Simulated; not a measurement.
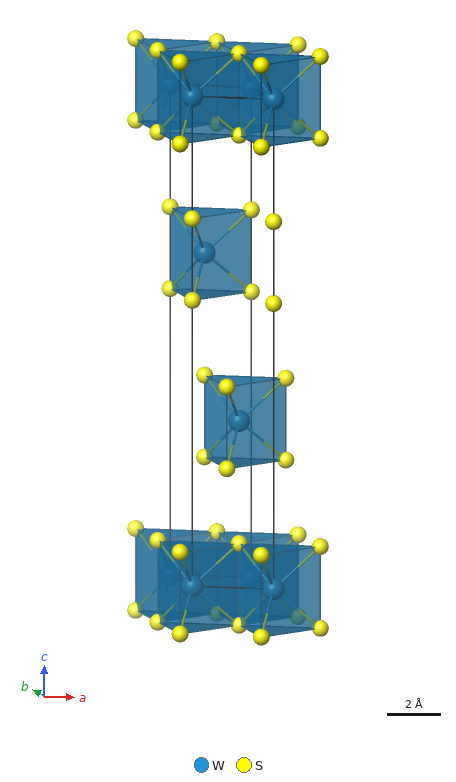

Figure 1. The structure as given in the input (polyhedral view of the cell 3 times as large as that of the calculation, set on its symmetry axes, seen slightly off an axis; polyhedra are completed across the faces of the cell).

# WS2: band-structure calculation (part 1 of 2)

The run: band-structure calculation of WS2 (3 atoms in the cell). Method and program: DFT, HSE06 with spin-orbit coupling, plane waves, PAW (unnamed code).

The structure was built on a prototype by a generator. The geometry comes from this level: r2scan-rvv10.

**Input**
```yaml
crystal:
  lattice:
    - [1.5858866975, 0.9156121117, 6.2374697059]
    - [-1.5858866975, 0.9156121117, 6.2374697059]
    - [0.0, -1.8312242234, 6.2374697059]
  atoms:
    - { symbol: W, position: [-1.15688e-05, -1.15688e-05, -1.15688e-05] }
    - { symbol: S, position: [0.4167981694, 0.4167981694, 0.4167981694] }
    - { symbol: S, position: [0.2498800661, 0.2498800661, 0.2498800661] }
kpoints:
  mp_grid: { grid: [6, 6, 6] }
  band_path:
    path:
      - [0.0, 0.0, 0.0]
      - [-0.5, -0.5, -0.5]
      - [-0.5, -0.1810319733, -0.8189680267]
      - [-0.1810319733, 0.1810319733, -0.5]
      - [0.0, 0.0, -0.5]
      - [0.0, 0.3405159866, -0.3405159866]
      - [-0.3405159866, 0.0, -0.6594840134]
      - [-0.5, 0.0, -0.5]
      - [0.0, 0.174479, -0.177083]
      - [-0.162928776, 0.162928776, -0.5]
    npoints: 1
hamiltonian:
  xc: hse06
scf:
  occupations: { method: fixed }
  n_extra_bands: 8
magnetization:
  noncollinear: true
  spin_orbit: true
output:
  eigenvalues: true
  write_density: true
  write_potential: true
  elf: true
  volumetric_format: npy
```

Hardware: 4 threads of Intel Xeon (Granite Rapids), 12 GiB of memory available, shared host.

Launched with:
```bash
dft run input.yaml --threads 4 --pin off --max-ram 7372MiB --backend cpu --events-out ev --progress --plain --runs-dir out
```

**Output**
```
basis.fft_grid_basis auto: the FFT boxes are laid along the combinations [[1, -1, 0], [0, 1, 0], [0, -1, 1]] of the cell's own vectors, 3.172, 6.501 and 3.172 Å long. The dense box has 24×45×24 points. Along the cell's own vectors, as sized, it would have 45×45×45, 3.52 times as many. Of the 6 symmetry operations that the crystal satisfies within crystal.symmetry.tolerance (time reversal apart; of a slab, those that keep its plane) the dense box along the cell's own vectors carries 6, and the one as laid loses 4 of those. basis.fft_grid_basis: typed keeps the cell's own vectors: state it where this run's energies or levels are differenced outside the engine with another run's, or held beside a run that keeps those vectors. Those combinations have planes normal to reciprocal vector 3, as the cell's own vectors have. Each planar average written beside output.write_density, output.write_potential has a row for each plane of the box: 24. The volumetric files lie along those combinations, not along the cell's own vectors: a cube or XSF file states them, and fields.json those of NumPy files.
scf.n_extra_bands = 8 over 26 filled bands (N_el = 26.0): the run solves 34 bands
Engine: dft, x86_64-unknown-linux-gnu
Pseudopotentials: kind: paw_fr
Pseudopotential: W, paw_fr, valence charge 14, recommended cutoff 420 eV (normal), W.paw#standard-fr
Pseudopotential: S, paw_fr, valence charge 6, recommended cutoff 420 eV (normal), S.paw#standard-fr
Functional definition: HSE06
  parameter a = 0.25
  parameter omega = 0.11/bohr
  exchange = pbe_x - a*pbe_x_sr(omega) + a*exact_x_sr(omega)
  correlation = pbe_c
davidson cushion auto → on  (no smearing: the cushion is to keep the highest requested band from converging to the state above it; pin scf.eigensolver.cushion to override)
non-collinear run that drives no moment, with spin-orbit: no starting moment large enough to seed its density (crystal.atoms[].spin), no starting occupations that ask for one, no magnetisation constraint and no magnetic field, so the semilocal B_xc is pinned to zero
Crystal: 3 atoms, lattice volume = 54.343 Å³
Basis set: ecut = 420 eV, 1041 PW (Γ), FFT grids on a1−a2, a2, −a2+a3
Bands: 34, of which v1, the nominal top of the filled ones, is band 26 counted from 1 (25 counted from 0)
Symmetry: 6 space group operations + 6 with time reversal
Magnetic group: BNS 160.66 (UNI 1296), of the structure as read, at distance tolerance 3.8e-5 Å
k-points: 32 of 216 (time reversal used)
Projection manifold: j_resolved (fully-relativistic pseudo-atomic orbitals)
Non-local potential: W, projectors of the file, l = 0: 3, l = 1: 4, l = 2: 4, l = 3: 2
Non-local potential: S, projectors of the file, l = 0: 2, l = 1: 4, l = 2: 4
PAW form: soft (Blöchl's): semilocal exchange-correlation on the pseudo side does not see the compensation charge
PAW frozen core: W, regenerated for the run's functional, and the local potential with it (the file was generated under x = pbe(κ = 0.804, μ = 0.2195149727645171), c = pbe(β = 0.06672455060314922))
PAW frozen core: S, regenerated for the run's functional, and the local potential with it (the file was generated under x = pbe(κ = 0.804, μ = 0.2195149727645171), c = pbe(β = 0.06672455060314922))
PAW one-centre angular grid: W, 590 points (default); XC on 96 Gauss nodes
PAW one-centre angular grid: S, 110 points (default); XC on 64 Gauss nodes
Initial density: superposition of atomic densities (chi_scale 0.1, normalization cell, long waves kept (reshape's long-wave potential 0.03 eV rms))
Initial wavefunctions: pseudopotential atomic-orbital guess
Functional: x = pbe(κ = 0.804, μ = 0.2195149727645171), c = pbe(β = 0.06672455060314922), warm-up for x = pbe(κ = 0.804, μ = 0.2195149727645171) + 0.25 (exact − pbe) at short range (hse, ω = 0.20786987370883472 Å⁻¹), c = pbe(β = 0.06672455060314922); HSE06 as pw.x's `hse` composes it (authors' and Libxc's form: `xc: wpbeh`)
SCF iter   1: F=—  HF=-12216.373442 eV  |F-HF|=—  |Δ(HF+E_count)|=         —  Δρ=4.19e-2  dr2=1.38e0  dr2_m=0.00e0 (ungated)  ethr=1.00e-1  |M|=0.00e0 ∫|m|=0.00e0 μB  |m|>n=0.0e0 m-floor=0.0e0 τ_xc=0.0e0  β_m=0.30  ⟨swp⟩=3.6  Hψ=4101  notcnv=0
preconditioner: auto → none  [insulator: Δε(μ)=0.843 eV  Ē_g=9.020 eV  n_scr=16 (ndim 8)  ℏωp=21.4 eV  f_vac=0.003]
SCF iter   2: F=—  HF=-12216.050944 eV  |F-HF|=—  |Δ(HF+E_count)|=   3.22e-1  Δρ=2.70e-2  dr2=3.22e-1  dr2_m=0.00e0 (ungated)  ethr=5.29e-3  |M|=0.00e0 ∫|m|=0.00e0 μB  |m|>n=0.0e0 m-floor=0.0e0 τ_xc=0.0e0  β_m=0.37  ⟨swp⟩=3.1  Hψ=2781  notcnv=0
SCF iter   3: F=—  HF=-12216.021729 eV  |F-HF|=—  |Δ(HF+E_count)|=   2.92e-2  Δρ=1.60e-2  dr2=2.30e-1  dr2_m=0.00e0 (ungated)  ethr=1.24e-3  |M|=0.00e0 ∫|m|=0.00e0 μB  |m|>n=0.0e0 m-floor=0.0e0 τ_xc=0.0e0  β_m=0.33  ⟨swp⟩=3.0  Hψ=2902  notcnv=0
iter 4 solved again at ethr=7.00e-5 eV; its pass at ethr=8.83e-4 eV (dr2=1.82e-2 eV) is discarded
SCF iter   4: F=—  HF=-12215.992171 eV  |F-HF|=—  |Δ(HF+E_count)|=   2.96e-2  Δρ=8.34e-3  dr2=1.90e-2  dr2_m=0.00e0 (ungated)  ethr=7.00e-5  |M|=0.00e0 ∫|m|=0.00e0 μB  |m|>n=0.0e0 m-floor=0.0e0 τ_xc=0.0e0  β_m=0.52  ⟨swp⟩=2.9  Hψ=5075  notcnv=0
SCF iter   5: F=—  HF=-12215.991224 eV  |F-HF|=—  |Δ(HF+E_count)|=   9.47e-4  Δρ=7.46e-4  dr2=3.95e-4  dr2_m=0.00e0 (ungated)  ethr=7.00e-5  |M|=0.00e0 ∫|m|=0.00e0 μB  |m|>n=0.0e0 m-floor=0.0e0 τ_xc=0.0e0  β_m=0.53  ⟨swp⟩=2.8  Hψ=2464  notcnv=0
SCF iter   6: F=-12215.991167 eV  HF=-12215.991196 eV  |F-HF|=2.88e-5  |Δ(HF+E_count)|=   2.85e-5  Δρ=3.15e-4  dr2=5.14e-5  dr2_m=0.00e0 (ungated)  ethr=1.52e-6  |M|=0.00e0 ∫|m|=0.00e0 μB  |m|>n=0.0e0 m-floor=0.0e0 τ_xc=0.0e0  ⟨swp⟩=3.1  Hψ=3085  notcnv=0
SCF 1 stopped early in 6 iterations: F = -12215.991167 eV  dr2 = 5.14e-5
  greatest PAW one-centre occupation: 0.999 electrons in one spin orbital (limit 2), on the W atom at site 0 (counted from 0), in its partial waves of l = 0
Projection manifold: j_resolved (fully-relativistic pseudo-atomic orbitals)
Initial density: handed on by an earlier stage of this run
Initial wavefunctions: those handed on with the density
Functional: x = pbe(κ = 0.804, μ = 0.2195149727645171) + 0.25 (exact − pbe) at short range (hse, ω = 0.20786987370883472 Å⁻¹), c = pbe(β = 0.06672455060314922); HSE06 as pw.x's `hse` composes it (authors' and Libxc's form: `xc: wpbeh`)
Exchange kernel: α = 0.2500, screened, ω = 0.2079 Å⁻¹, Wigner–Seitz truncation, v(0) = 1044.4048 eV·Å³, q-mesh 6×6×6, nearest image of the exchange supercell L = 19.03 Å, pair-density grid 20×45×20, without the augmentation charges, whose exchange is taken in its separable form by FFT convolution over the k-point mesh (the finest that the files' search goes to), smooth part of the exact exchange by density-matrix convolution
Frozen-core exchange: fock
SCF iter   1: F=—  HF=-12199.420828 eV  |F-HF|=—  |Δ(HF+E_count)|=         —  Δρ=7.18e-3  dr2=5.09e-2  dr2_m=0.00e0 (ungated)  ethr=1.98e-6  |M|=0.00e0 ∫|m|=0.00e0 μB  |m|>n=0.0e0 m-floor=0.0e0 τ_xc=0.0e0  β_m=0.30  ⟨swp⟩=6.5  Hψ=5579  notcnv=0
preconditioner: auto → none  [insulator: Δε(μ)=1.430 eV  Ē_g=10.340 eV  n_scr=16 (ndim 8)  ℏωp=21.4 eV  f_vac=0.019]
SCF iter   2: F=—  HF=-12199.408698 eV  |F-HF|=—  |Δ(HF+E_count)|=   1.21e-2  Δρ=2.47e-3  dr2=3.94e-3  dr2_m=0.00e0 (ungated)  ethr=1.98e-6  |M|=0.00e0 ∫|m|=0.00e0 μB  |m|>n=0.0e0 m-floor=0.0e0 τ_xc=0.0e0  β_m=0.48  ⟨swp⟩=5.0  Hψ=4286  notcnv=0
SCF iter   3: F=—  HF=-12199.412983 eV  |F-HF|=—  |Δ(HF+E_count)|=   4.28e-3  Δρ=8.37e-4  dr2=3.27e-4  dr2_m=0.00e0 (ungated)  ethr=1.98e-6  |M|=0.00e0 ∫|m|=0.00e0 μB  |m|>n=0.0e0 m-floor=0.0e0 τ_xc=0.0e0  β_m=0.48  ⟨swp⟩=4.0  Hψ=3776  notcnv=0
SCF iter   4: F=—  HF=-12199.412897 eV  |F-HF|=—  |Δ(HF+E_count)|=   8.64e-5  Δρ=1.94e-4  dr2=6.13e-5  dr2_m=0.00e0 (ungated)  ethr=1.08e-6  |M|=0.00e0 ∫|m|=0.00e0 μB  |m|>n=0.0e0 m-floor=0.0e0 τ_xc=0.0e0  β_m=0.44  ⟨swp⟩=3.0  Hψ=2875  notcnv=0
SCF iter   5: F=—  HF=-12199.413078 eV  |F-HF|=—  |Δ(HF+E_count)|=   1.81e-4  Δρ=2.22e-4  dr2=3.66e-5  dr2_m=0.00e0 (ungated)  ethr=1.59e-7  |M|=0.00e0 ∫|m|=0.00e0 μB  |m|>n=0.0e0 m-floor=0.0e0 τ_xc=0.0e0  β_m=0.44  ⟨swp⟩=3.1  Hψ=3368  notcnv=0
SCF iter   6: F=-12199.413068 eV  HF=-12199.413069 eV  |F-HF|=1.50e-6  |Δ(HF+E_count)|=   8.78e-6  Δρ=7.99e-5  dr2=3.66e-6  dr2_m=0.00e0 (ungated)  ethr=1.37e-7  |M|=0.00e0 ∫|m|=0.00e0 μB  |m|>n=0.0e0 m-floor=0.0e0 τ_xc=0.0e0  ⟨swp⟩=3.0  Hψ=2741  notcnv=0
SCF 2 stopped early in 6 iterations: F = -12199.413068 eV  dr2 = 3.66e-6
hybrid outer 1: dexx = +7.012e-3 eV, tail = 1.59e-5 eV
Projection manifold: j_resolved (fully-relativistic pseudo-atomic orbitals)
Exchange kernel: α = 0.2500, screened, ω = 0.2079 Å⁻¹, Wigner–Seitz truncation, v(0) = 1044.4048 eV·Å³, q-mesh 6×6×6, nearest image of the exchange supercell L = 19.03 Å, pair-density grid 20×45×20, without the augmentation charges, whose exchange is taken in its separable form by FFT convolution over the k-point mesh (the finest that the files' search goes to), smooth part of the exact exchange by density-matrix convolution
Frozen-core exchange: fock
SCF iter   1: F=—  HF=-12199.413042 eV  |F-HF|=—  |Δ(HF+E_count)|=         —  Δρ=6.68e-5  dr2=3.53e-6  dr2_m=0.00e0 (ungated)  ethr=3.05e-7  |M|=0.00e0 ∫|m|=0.00e0 μB  |m|>n=0.0e0 m-floor=0.0e0 τ_xc=0.0e0  β_m=0.30  ⟨swp⟩=2.3  Hψ=2420  notcnv=0
preconditioner: auto → none  [insulator: Δε(μ)=1.474 eV  Ē_g=10.288 eV  n_scr=16 (ndim 8)  ℏωp=21.4 eV  f_vac=0.020]
SCF iter   2: F=—  HF=-12199.413042 eV  |F-HF|=—  |Δ(HF+E_count)|=   6.71e-7  Δρ=3.63e-5  dr2=5.00e-7  dr2_m=0.00e0 (ungated)  ethr=1.26e-8  |M|=0.00e0 ∫|m|=0.00e0 μB  |m|>n=0.0e0 m-floor=0.0e0 τ_xc=0.0e0  β_m=0.54  ⟨swp⟩=3.0  Hψ=2572  notcnv=0
SCF iter   3: F=—  HF=-12199.413042 eV  |F-HF|=—  |Δ(HF+E_count)|=   5.33e-8  Δρ=2.01e-5  dr2=6.72e-7  dr2_m=0.00e0 (ungated)  ethr=1.80e-9  |M|=0.00e0 ∫|m|=0.00e0 μB  |m|>n=0.0e0 m-floor=0.0e0 τ_xc=0.0e0  β_m=0.51  ⟨swp⟩=3.9  Hψ=3472  notcnv=0
SCF iter   4: F=—  HF=-12199.413041 eV  |F-HF|=—  |Δ(HF+E_count)|=   1.07e-7  Δρ=8.63e-6  dr2=1.33e-7  dr2_m=0.00e0 (ungated)  ethr=1.80e-9  |M|=0.00e0 ∫|m|=0.00e0 μB  |m|>n=0.0e0 m-floor=0.0e0 τ_xc=0.0e0  β_m=0.63  ⟨swp⟩=2.3  Hψ=2411  notcnv=0
iter 5 solved again at ethr=7.68e-12 eV; its pass at ethr=3.85e-10 eV (dr2=2.00e-9 eV) is discarded
SCF iter   5: F=-12199.413041 eV  HF=-12199.413041 eV  |F-HF|=1.91e-9  |Δ(HF+E_count)|=   1.94e-8  Δρ=1.27e-6  dr2=3.52e-8  dr2_m=0.00e0 (ungated)  ethr=7.68e-12  |M|=0.00e0 ∫|m|=0.00e0 μB  |m|>n=0.0e0 m-floor=0.0e0 τ_xc=0.0e0  ⟨swp⟩=2.9  Hψ=5240  notcnv=0
SCF 3 converged in 5 iterations: F = -12199.413041 eV  dr2 = 3.52e-8
```

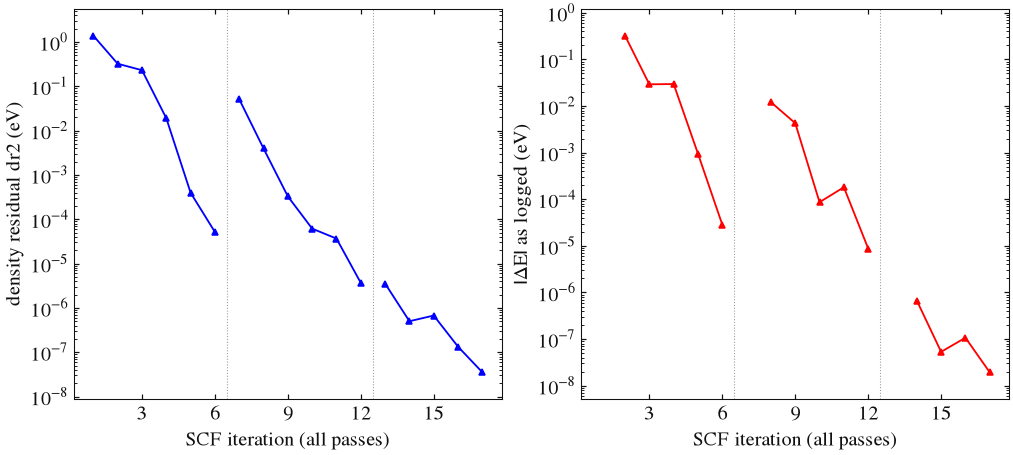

Figure 2. Convergence of the self-consistent field: density residual dr2 and size of the energy change against the SCF iteration. The run starts with a semilocal functional; after that each stretch between dotted lines is one SCF of the hybrid functional between two exact rebuilds of the exchange operator by the outer loop. Early passes are stopped at a loose threshold. The passes take 6, 6 and 5 iterations.

Timing: the unnamed-code run behind this (3 atoms in its input) took 5.5 min on 4 threads of Intel Xeon 6975P-C (Granite Rapids). The machine was shared, and the unnamed code was a development build.
